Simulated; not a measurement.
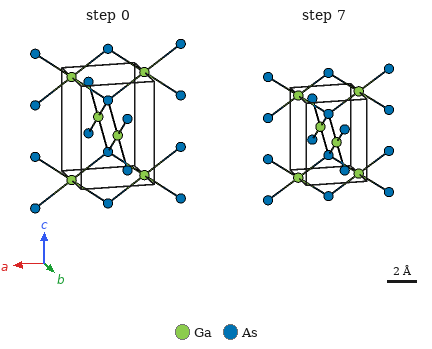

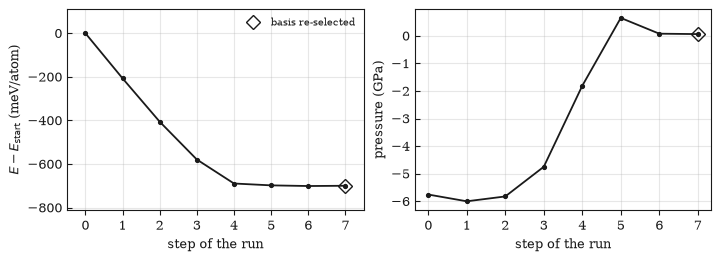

First and last geometry of a relaxation of solid GaAs (a generated structure, set up in P4_2/mmc) (coarse preliminary run), with the history of the run. Style: ball-and-stick. Shown: the cell of the calculation, from a free direction.

Theory: DFT PBE, scalar-relativistic, plane waves, PAW. Settings: plane-wave cutoff 420 eV; k-point mesh 4 × 4 × 4; occupations gaussian; smearing width 0.1 eV; no spin polarisation; cell and atoms relaxed; force threshold 0.04 eV/Å; at most 70 steps.

Q: What do the curves and the structures tell?

A: It converged. The atoms keep their places relative to the cell (all moves are under 0.005 Å). The volume changes by −44.9 %, with a = b 5.204 → 4.324 Å (−16.9 %), c 7.360 → 5.871 Å (−20.2 %). Some distances before and after: As–As 3.680 → 2.935 Å, As–Ga 3.187 → 2.613 Å. The space group stays P4_2/mmc (No. 131). After 6 accepted moves (7 points after the start) the energy has fallen by 700 meV per atom. All forces vanish by symmetry, so only the cell relaxes. The pressure goes from −5.76 to 0.06 GPa. The SCF was repeated once at an unchanged geometry on a basis and grid sized afresh for the cell, which shifted the energy by 1.2 meV per atom at most.

```tsv
step	E − E(0), meV/atom	pressure, GPa	volume, Å³/atom	note
0	0.00	-5.76	49.836	
1	-206.91	-6.00	44.478	
2	-405.89	-5.83	39.320	
3	-579.36	-4.75	34.286	
4	-689.45	-1.81	29.304	
5	-697.97	0.65	26.886	
6	-700.99	0.08	27.436	
7	-699.81	0.06	27.436	same geometry, new basis
```

The PBE cell relaxation behind this (4 atoms in its input) needed 62 s (wall time) on one thread of Intel Xeon Platinum 8488C (Sapphire Rapids), with a peak memory of 0.49 GiB. Command: `dft run input.yaml --threads 1 --pin off --max-ram 2048MiB --backend cpu --events-out ev --progress --plain --runs-dir out`. The host was shared, so the time is rough. The program was a development build.
